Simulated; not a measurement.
NaF

```cif
data_structure
_symmetry_space_group_name_H-M 'P 1'
_symmetry_Int_Tables_number 1
_cell_length_a 9.8450
_cell_length_b 9.8450
_cell_length_c 3.0746
_cell_angle_alpha 90.000
_cell_angle_beta 90.000
_cell_angle_gamma 120.000
_cell_volume 258.08
loop_
_atom_site_label
_atom_site_type_symbol
_atom_site_fract_x
_atom_site_fract_y
_atom_site_fract_z
_atom_site_occupancy
Na1 Na 0.10347 0.20695 0.24649 1
Na2 Na 0.77014 0.54028 0.57983 1
Na3 Na 0.43681 0.87361 0.91316 1
Na4 Na 0.10347 0.89653 0.24649 1
Na5 Na 0.77014 0.22986 0.57983 1
Na6 Na 0.43681 0.56319 0.91316 1
Na7 Na 0.79305 0.89653 0.24649 1
Na8 Na 0.45972 0.22986 0.57983 1
Na9 Na 0.12639 0.56319 0.91316 1
F1 F 0.56291 0.12581 0.08684 1
F2 F 0.22957 0.45914 0.42017 1
F3 F 0.89624 0.79248 0.75351 1
F4 F 0.56291 0.43709 0.08684 1
F5 F 0.22957 0.77043 0.42017 1
F6 F 0.89624 0.10376 0.75351 1
F7 F 0.87419 0.43709 0.08684 1
F8 F 0.54086 0.77043 0.42017 1
F9 F 0.20752 0.10376 0.75351 1
```

Space group R3m; a structure generated by program, which may or may not match a known phase.

These are results of DFT PBE, scalar-relativistic, plane waves, PAW, not measurements.

What will maps of the valence pseudo-density and electron localisation function show?

Answer. Na–F (2.22 Å): the density is about 0.19 e/Å³ at the midpoint; the ELF is about 0.10 at the midpoint; a largely ionic contact.

Does the calculation give a band gap?

Answer. It is gapped, with a Kohn–Sham gap of 5.5 eV at the computed k-points (the band edges may lie off the mesh, which would make the gap smaller).

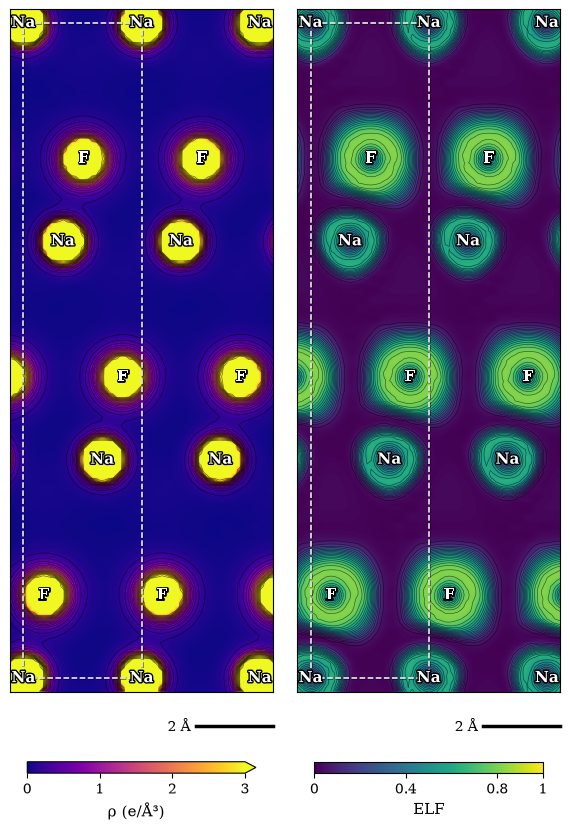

Computed valence pseudo-density and electron localisation function on the (110) plane of the conventional cell, in this order. 

In a PAW calculation such maps are meaningful between the atoms, not at the nuclei.

Time and hardware: the PBE cell relaxation behind this (6 atoms in its input) needed 45 s of wall time on 4 threads of Arm Neoverse V2, with a peak memory of 0.65 GiB. Launch command: `dft run input.yaml --threads 4 --pin off --max-ram 8192MiB --backend cpu --events-out ev --progress --plain --runs-dir out`. The host was shared, and the program was a development build.
